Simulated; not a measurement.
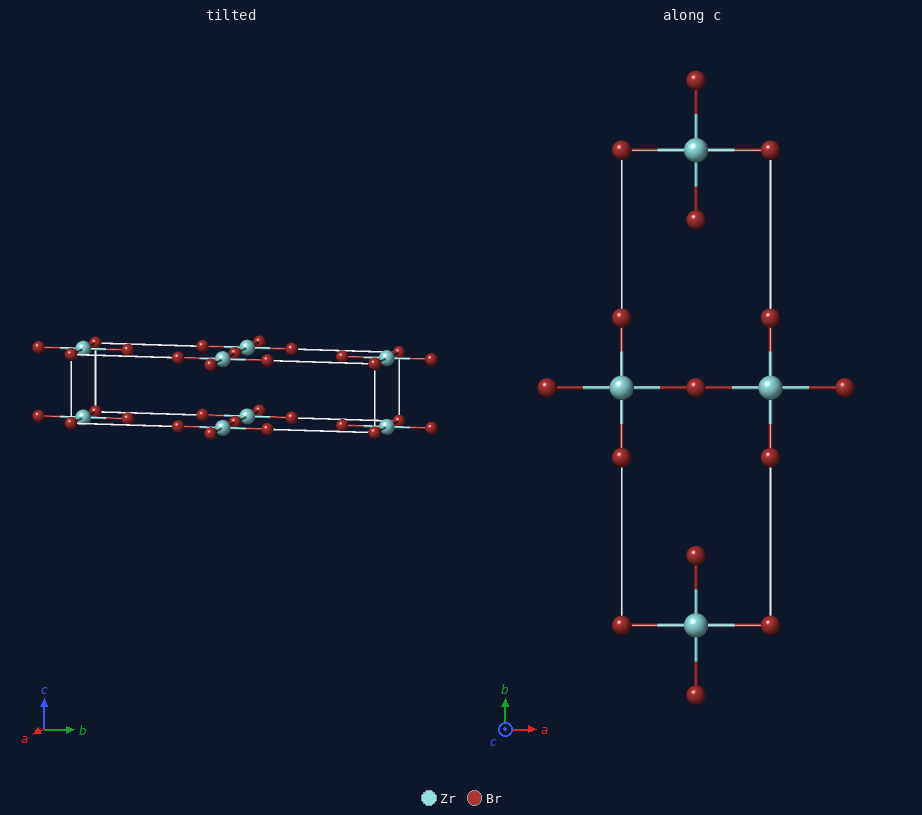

We look at a ball-and-stick model of the crystal slightly off an axis and along the c axis. The frame is the conventional unit cell; atoms at its boundary are shown with their periodic copies. A few atoms beyond the faces are included. Cell: a = 5.35 Å, b = 17.07 Å, c = 3.77 Å, α = 90.00°, β = 90.00°, γ = 90.00°.

The cell started as a random cell made by a generator, so it need not be a real form of the compound. Earlier steps of the study, as a rule a relaxation of our own, may have changed the cell and positions, so they can lie some per cent off the listed ones. It went into a calculation with the program.

**Notes on the structure:**

The structure is one of ZrBr₃. The symmetry is that of Cmmm (No. 65), on a base-centred orthorhombic lattice. Cell content 2 Zr, 6 Br; Z = 2. The coordination shell of Zr holds four Br in a distorted square planar arrangement at about 2.5 to 2.7 Å. Br takes two kinds of site: 4i with one Zr at about 2.5 Å; 2a with two Zr in a linear arrangement at about 2.7 Å. Some metal-metal contacts may not be counted. The bonds build ZrBr3 chains along [100].

The calculation used DFT PBE, scalar-relativistic, plane waves, PAW, with an energy cutoff of 420 eV, k-points about 0.14 Å⁻¹ apart, Gaussian smearing of 0.1 eV, no spin polarisation.

**Classify it as metallic or gapped, with the value.**

No gap: in this calculation bands cross the Fermi level.

**State the Bader charges by element.**

Zr +1.65 e; Br -0.61 to -0.52 e.

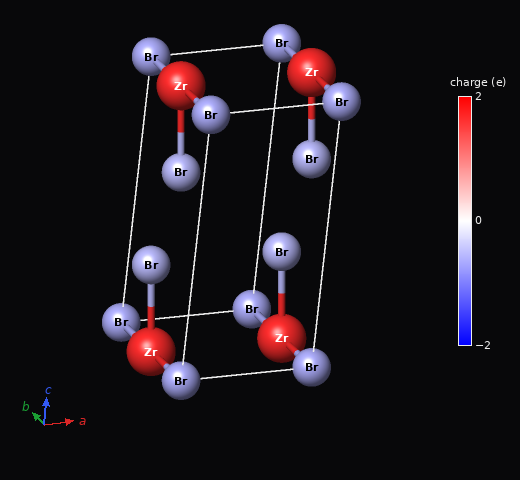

The atoms coloured by those charges. The run's cell of 4 atoms is drawn in a reduced setting, so axes and origin can differ from the first picture.

**Has the structure come to rest?**

Yes. All forces vanish to within 0.01 eV/Å. The pressure is 0.0 GPa, close to zero.

The PBE single point behind this (4 atoms in its input) took 2.1 min of wall time on one thread of AMD EPYC 7B13 (Zen 3), with a peak memory of 1.3 GiB. Command: `dft run input.yaml --threads 1 --pin off --max-ram 2560MiB --backend cpu --events-out ev --progress --plain --runs-dir out`. The host was shared, and the program was a development build.
